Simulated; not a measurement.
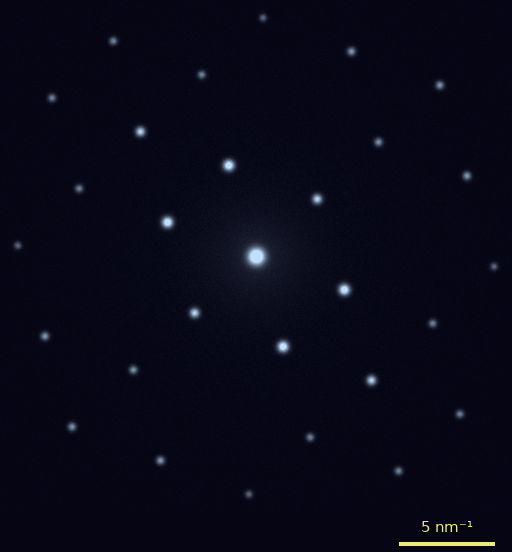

Computed electron diffraction pattern, 80 kV, single scattering only, B = 0.5 Å².

> What net do the spots form, and what spacings does it show?

The spots form a centred rectangular net whose two shortest vectors correspond to d = 2.27 Å and 2.00 Å, 63.8° apart.

> What is the point symmetry of the pattern, intensities included?

2mm.

> Which crystal and zone produced it?

This cannot be fixed from one zone alone; the pattern is [101] of Cu, space group P6_3/mmc (No. 194), a = 2.617 Å, c = 4.290 Å (hexagonal axes). The net vectors are 0 1 0 and 1 0 -1. Structure: coordinates from a relaxation with DFT, BLYP, plane waves (420 eV) with PAW, scalar-relativistic; the starting structure was generated, so it need not be a known form of this composition.

Cost: the BLYP relaxation behind this (2 atoms in its input) took 7.5 s (wall time) on 2 threads of Intel Xeon Platinum 8559C (Emerald Rapids). The host was shared with other jobs. The program was a development build.
